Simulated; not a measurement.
A series of calculations on Ti$_{23}$O$_{49}$

### Relaxation

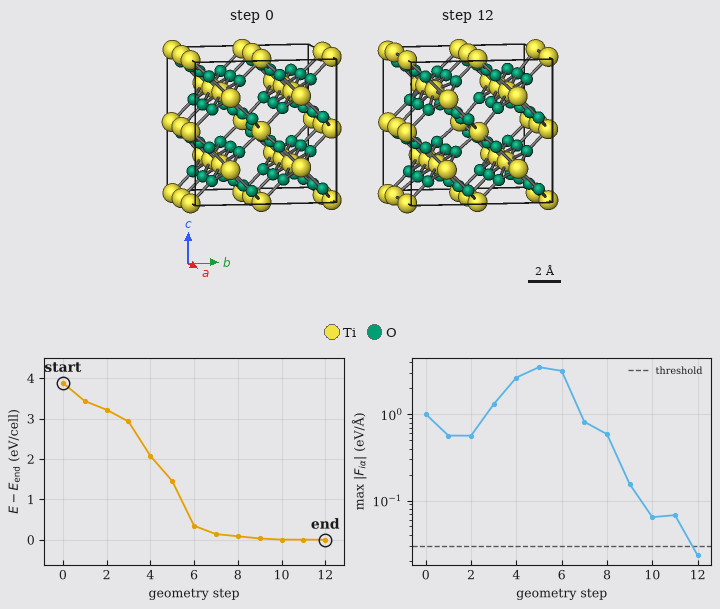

First and last geometry of a relaxation of a defect cell of composition Ti23O49 (cell charge +3), with the history of the run. The picture is a ball-and-stick view of the cell of the calculation, reduced to other axes (origin shifted), seen slightly off an axis. Lengths and directions refer to the drawn axes.

Computed with an electronic-structure code, DFT, PBEsol, PAW, plane waves. Set-up: plane-wave cutoff 420 eV; k-point mesh 1 × 1 × 1; mesh shifted by (0.25, 0.25, 0.25); collinear spin; atoms relaxed in a fixed cell; force threshold 0.03 eV/Å; at most 80 steps.

Read the history and describe the run.

It converged. The largest move is that of an O atom, 0.63 Å along [0 −1 1]. Largest moves by element: O 0.63 Å, Ti 0.26 Å. The cell stays as it was. Some distances before and after: O–O 1.939 → 1.298 Å, O–Ti 1.957 → 2.352 Å, O–Ti 1.984 → 2.355 Å, O–Ti 1.961 → 2.196 Å. New near contacts form, among them: O–O (1.93 → 1.30 Å), O–O (1.94 → 1.30 Å). Among the angles between lasting bonds that change: Ti–O–Ti 132.9° → 119.4°, Ti–O–Ti 130.4° → 119.3°, Ti–O–Ti 133.3° → 123.1°. The energy falls by 3.885 eV per cell of the calculation in 12 geometry steps. The largest force component goes from 1 to 0.023 eV/Å. The program noted that the starting moments weren't kept.

Limits of the set-up: the cell is charged, on a uniform background, and energies carry no finite-size correction.

### Relaxation

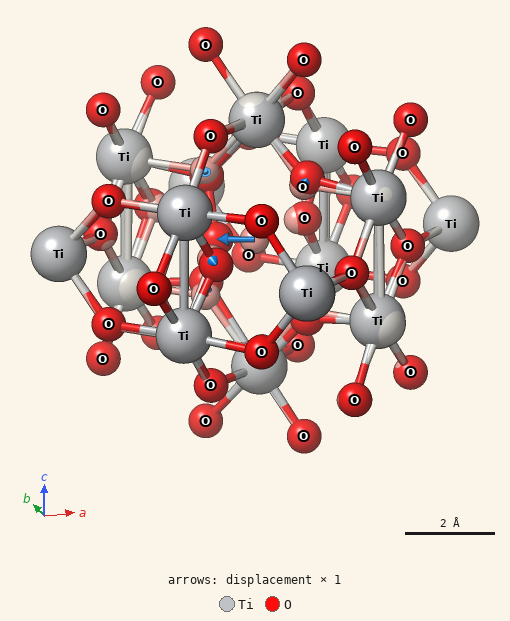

This is a relaxation of a defect cell of composition Ti$_{23}$O$_{49}$ (cell charge −2). The starting structure is drawn faded, the final one solid; blue arrows show the displacements, at their true length.

A ball-and-stick model of the atoms within 5.0 Å of the atom that moves most (axes of the cell of the calculation (origin shifted)), seen slightly off an axis.

Method: DFT, PBEsol, PAW, plane waves. Settings: plane-wave cutoff 420 eV; k-point mesh 1 × 1 × 1; mesh shifted by (0.25, 0.25, 0.25); no spin polarisation; atoms relaxed in a fixed cell; force threshold 0.03 eV/Å; at most 80 steps.

Atoms of which element are displaced furthest, and by how much?

Oxygen: up to 0.87 Å, against 0.20 Å for titanium.

What happened in the run?

The atom that moves furthest is an O atom (0.87 Å along [−2 1 0]). By element the largest moves are O 0.87 Å, Ti 0.20 Å. The cell doesn't change. Near-neighbour distances that change, for instance: O–O 1.928 → 1.415 Å, O–O 1.939 → 1.482 Å, O–Ti 1.957 → 2.294 Å, O–Ti 2.020 → 1.807 Å. New near contacts form, among them: O–O (1.93 → 1.42 Å), O–O (1.94 → 1.48 Å). Bond angles that change, for instance: Ti–O–Ti 129.0° → 145.3°, Ti–O–Ti 129.6° → 139.4°, Ti–O–Ti 96.2° → 105.5°. Over 20 geometry steps the energy falls by 4.690 eV per cell of the calculation. Largest force component: 3 eV/Å at the start, 0.013 eV/Å at the end.

Limits of the set-up: the cell is charged, on a uniform background, and energies carry no finite-size correction.

### Defect

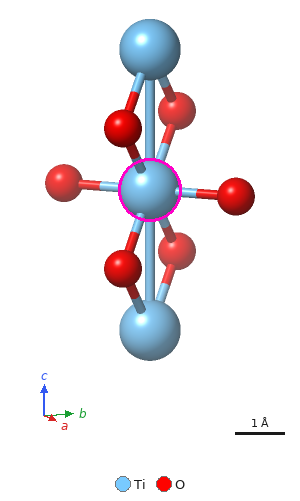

Perfect TiO2. Style: ball-and-stick. Shown: the atoms within 3.3 Å of one point, slightly off an axis.

These are results of DFT, PBEsol, PAW, plane waves, not measurements. (plane-wave cutoff 420 eV; k-point mesh 1 × 1 × 1; mesh shifted by (0.25, 0.25, 0.25); collinear spin) Fermi-Dirac smearing of 0.01 eV. A uniform background neutralises the charged cell. The axes drawn are those of the host's conventional cell.

A titanium atom is replaced by oxygen at the ringed place, in charge state +1. The supercell has 72 sites, and the atoms are relaxed at the host's cell.

Question: How do the neighbours respond?

Answer: In the host the Ti atom has 6 O at 1.94 to 1.98 Å; the O atom ends with 2 O at 1.31 Å. Of the host's atoms, an oxygen atom moves furthest from its site, by 0.36 Å. The O atom itself moves about 0.66 Å from where it was put, the exact value depending on how a shift of the host is counted. The cell's net moment is 0.96 μB.

The relaxed defect, seen from the same direction:

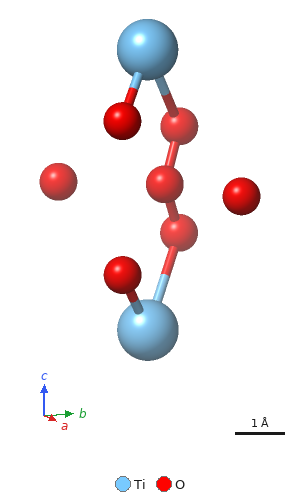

Limits of the set-up: the cell is charged, on a uniform background, and energies carry no finite-size correction.

### Defect

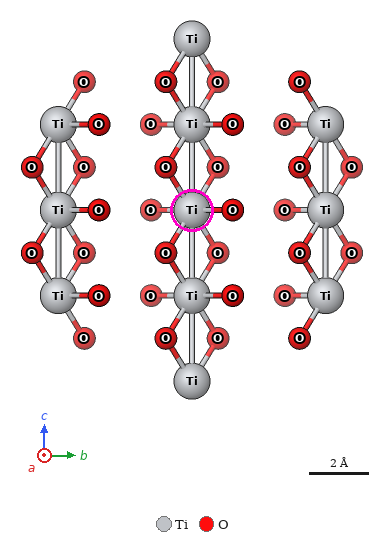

Perfect TiO₂. The picture is a ball-and-stick view of the atoms within 6.0 Å of one point, in a slice 3.4 Å thick across the line of sight, seen along the a axis.

Method: DFT, PBEsol, PAW, plane waves. Settings: plane-wave cutoff 420 eV; k-point mesh 1 × 1 × 1; mesh shifted by (0.25, 0.25, 0.25); no spin polarisation. Fermi-Dirac smearing of 0.01 eV. A uniform background neutralises the charged cell. The axes drawn are those of the host's conventional cell.

A titanium atom is replaced by oxygen at the ringed place, in charge state −2. The supercell has 72 sites, and the atoms are relaxed at the host's cell.

### How do the neighbours respond?

In the host the Ti atom has 6 O at 1.94 to 1.98 Å; the O atom ends with 2 O at 1.42 to 1.48 Å. Of the host's atoms, an oxygen atom moves furthest from its site, by 0.36 Å. The O atom itself moves about 0.89 Å from where it was put, the exact value depending on how a shift of the host is counted.

The relaxed defect, seen from the same direction:

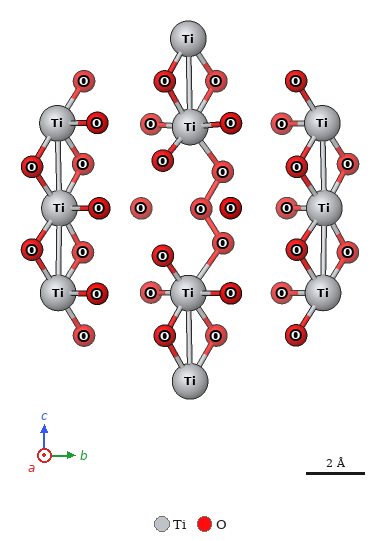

Limits of the set-up: the cell is charged, on a uniform background, and energies carry no finite-size correction.

Run times: 3 timed runs behind this (PBEsol relaxation; inputs of 72 atoms) took 17 to 19 s of wall time each, on one NVIDIA GB200 GPU, with 8 threads of Arm Neoverse V2. Launch command: `dft run in.yaml --threads 8 --pin off --max-ram 118750MiB --runs-dir r --events-out ev --progress --plain --backend cuda --devices 0, --max-vram 170GiB`. The machines were shared, so the times are rough. The program was a development build.
